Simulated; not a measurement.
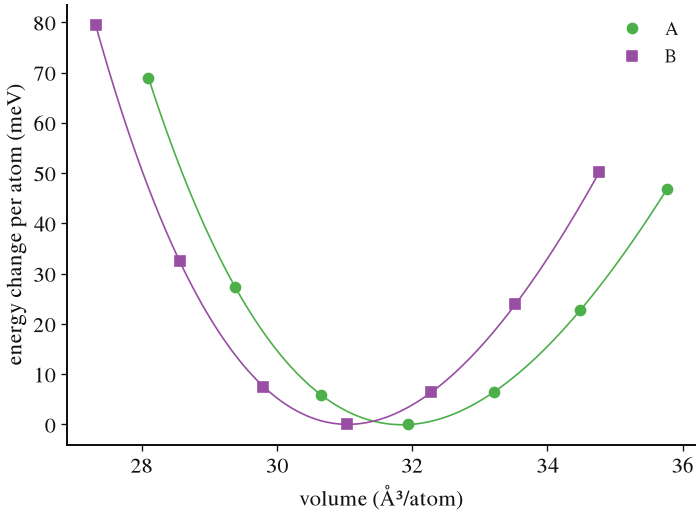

The figure compares two calculations of the energy against volume, each curve from its own zero. The first is for Pb, space group P6_3/mmc (No. 194).

The cell holds 4 atoms.

Calculation: plane-wave DFT, scalar-relativistic PAW made under PBE with cores redone for the functional, no dispersion; the given relaxed cell is scaled uniformly, energy at zero smearing counts from the unscaled cell, pressure at the given Fermi-Dirac smearing is positive in compression. Level: PBE, no spin polarisation.

- wave cutoff: 420 eV
- smearing width: 0.1 eV
- k mesh: 11×11×3

In the second, the level changes from PBE to r2SCAN, each curve being scaled from that level's own relaxed cell. The second calculation uses wave cutoff 500 eV and k mesh 12×12×3.

Which of A and B is the second calculation, and what did the change do?

B. The equilibrium volume falls from 31.85 to 31.05 Å³/atom (−2.5 %) and the bulk modulus rises from 39.1 to 44.7 GPa (+14 %).

V0 and the bulk modulus come from third-order Birch–Murnaghan fits.

Wall-clock times with 4 atoms in the input: PBE equation of state (7 runs), 10 to 13 s each; r2SCAN equation of state (7 runs), 30 to 39 s each. They ran on one thread of Intel Xeon Platinum 8259CL (Skylake/Cascade Lake). Each time covers all that its run computed. The hosts were shared with other jobs. The program was a development build.
